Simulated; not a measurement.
# NaF: what the fields show

```
Na F
1.0
     2.29717    0.00000   -2.29717
    -2.29717    2.29717    0.00000
     4.74641    4.74641    4.74641
Na F
3 3
Direct
  0.00000 0.00000 0.00000
  0.66667 0.33333 0.33333
  0.33333 0.66667 0.66667
  0.33333 0.66667 0.16667
  0.00000 0.00000 0.50000
  0.66667 0.33333 0.83333
```

Space group R-3m; started from the rocksalt prototype, which need not be the ambient phase; changed on purpose from its base cell (shear 111 strain +3.3%).

Level of theory: DFT, HSE06, plane waves, PAW.

Core electrons are frozen (PAW), and the valence fields are smoothed inside the atomic spheres.

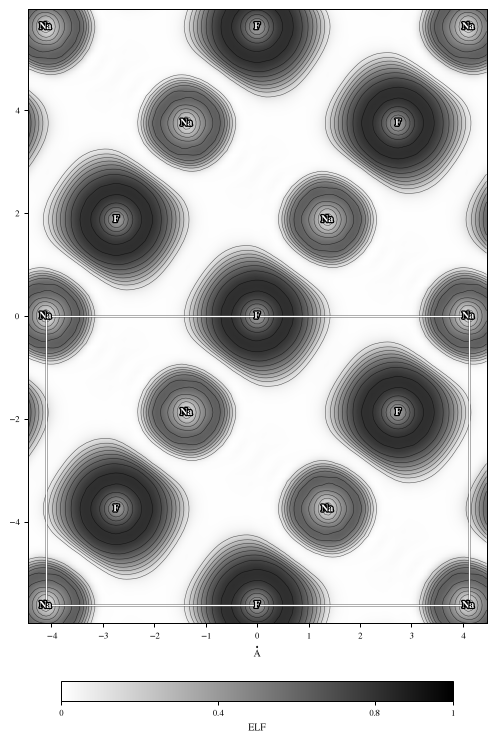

Figure 1. Electron localisation function on the (110) plane of the conventional cell.

Describe what can be read from this map.

Answer. The section cuts through Na and F sites. Na–F (2.32 Å): the ELF is about 0.05 at the midpoint: a largely ionic contact. The features right at Na lie inside the PAW spheres, where the map follows smoothed inner orbitals and isn't to be read closely.

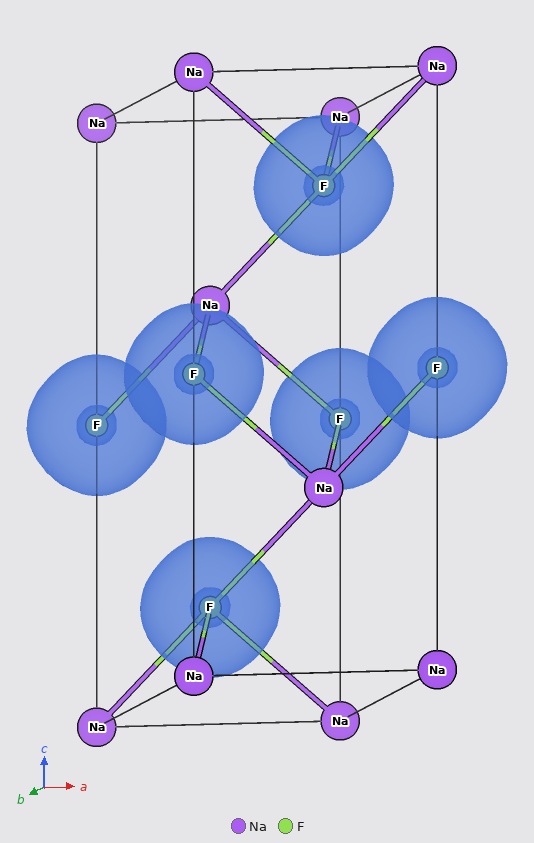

Figure 2. Isosurface of the electron localisation function at 0.65 (blue), seen at an oblique angle. Core shells and regions of very low density are left out. Sticks mark near contacts.

What do the ELF domains correspond to?

Answer. The ELF exceeds this value in three regions wrapped around F (the valence shell of each), counted in one cell of 6 atoms. Any copies at cell faces, edges or corners count once.

Does the calculation give a band gap?

Answer. It is gapped, with a Kohn–Sham gap of 8.4 eV on the k-point mesh, an upper bound to the gap of this method.

Run time: the HSE06 single point behind this (2 atoms in its input) needed 19 s (wall time) on 4 threads of Arm Neoverse N1, with a peak memory of 0.7 GiB. Launch command: `dft run input.yaml --threads 4 --pin off --max-ram 3686MiB --backend cpu --events-out ev --progress --plain --runs-dir out`. The host was shared with other jobs. The program was a development build.
